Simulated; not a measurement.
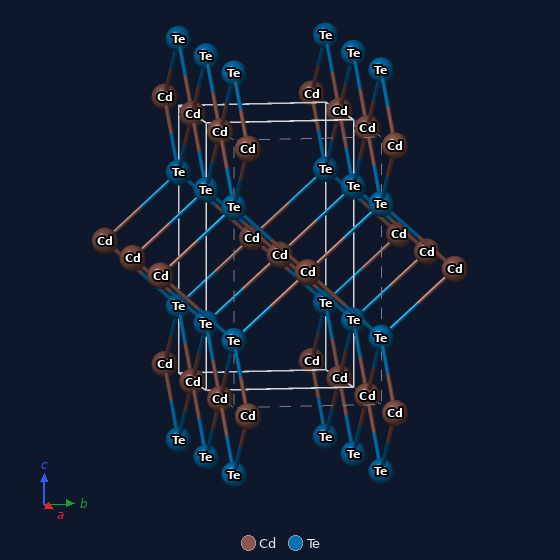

The compound is CdTe (space group P4_2/mmc, No. 131), taken as the input geometry of an electronic-structure calculation (not necessarily at equilibrium); the starting structure was generated, so it need not be a known form of this composition.

Bonds are taken as Cd–Te below 3.3 Å. Atoms with one bond or none are removed and atoms with two bonds are replaced by edges, until no such atom is left.

> What kind of net remains, and which atoms are its nodes?

A binodal (4,4)-connected, three-periodic net: Te is a 4-connected node; Cd is a 4-connected node, in the ratio 1:1.

> Which named net is it?

It is the pts net, known from cooperite, PtS.

> Is the net interpenetrated?

It is a single net, without interpenetration.

> Give the point symbol of each node (shortest cycle at each angle).

Te: 4²·8⁴; Cd: 4²·8⁴.

> Give the first four terms of the coordination sequence (nodes one, two, three … edges away).

Te: 4, 10, 24, 42; Cd: 4, 10, 24, 42.

The simplified net, drawn on the atoms' positions. Nodes are coloured by element. Short stubs are edges that leave the cut-out.

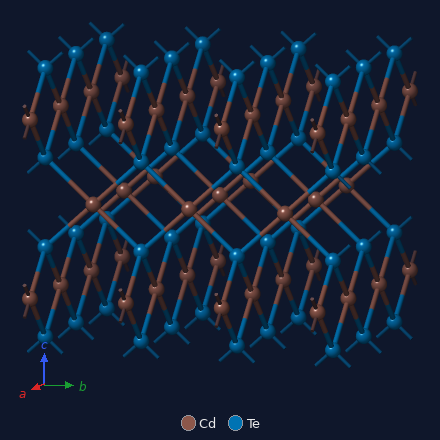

The PBE single point behind this (4 atoms in its input) took 57 s of wall time on one thread of Intel Xeon 6975P-C (Granite Rapids), with a peak memory of 0.9 GiB. Launch command: `dft run input.yaml --threads 1 --pin off --max-ram 2048MiB --backend cpu --events-out ev --progress --plain --runs-dir out`. The host was shared with other jobs. The program was a development build.
